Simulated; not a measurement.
System: Si$_{3}$N$_{4}$, space group P-42m, 7 atoms in the cell.

Space group P-42m (No. 111). a = 4.048 Å, b = 4.048 Å, c = 4.131 Å, α = 90.00°, β = 90.00°, γ = 90.00°
```csv
atom,site,symmetry,x,y,z
Si,1c,-42m,0.0000,0.0000,0.5000
Si,2e,222.,0.5000,0.0000,0.0000
N,4n,..m,0.2395,0.2395,0.7605
```

Method: PBE, built-in PAW, no spin polarisation, no spin-orbit coupling, 6×6×6 k mesh, 420 eV cutoff, Fermi-Dirac smearing of 0.05 eV.

What does the calculation give for the electronic structure? The path is Γ–X–M–Γ–Z–R–A–Z|X–R|M–A.

The material is gapped. The gap along this path is 2.68 eV and indirect, from the valence-band top at A to the conduction-band bottom at Γ; the smallest direct gap is 2.92 eV, at Γ. Two bands meet at the valence-band top at A: it is doubly degenerate (spin aside). The next level lies only 0.17 eV lower. The direct gaps are 5.68 eV at X, 6.68 eV at R and 5.92 eV at A.

The cell is under a strain of −2 % (biaxial). LDA, GGA and most meta-GGA functionals understate gaps. The cell is at 10 GPa in this functional. The cell was built by a generator and needn't be a form met in nature.

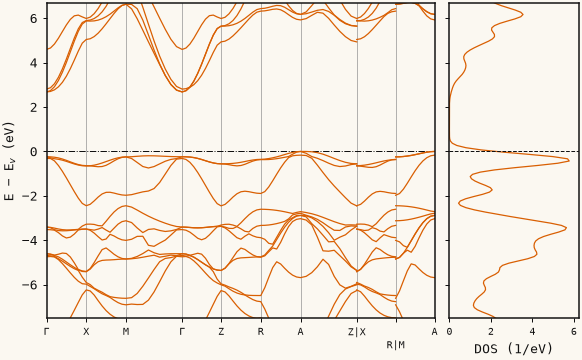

Band structure and density of states. Energies are counted from the top of the valence band. The DOS curve is built from the levels of the k mesh with Gaussians 0.55 eV wide, which also blur the band edges; ripples of that width can come from the mesh.

The PBE band structure behind this (7 atoms in its input) needed 4.5 s of wall time on 4 threads of Arm Neoverse V2, with a peak memory of 0.38 GiB. Launch command: `dft run input.yaml --threads 4 --pin off --max-ram 11264MiB --backend cpu --events-out ev --progress --plain --runs-dir out`. The host was shared, so the time is rough. The program was a development build.
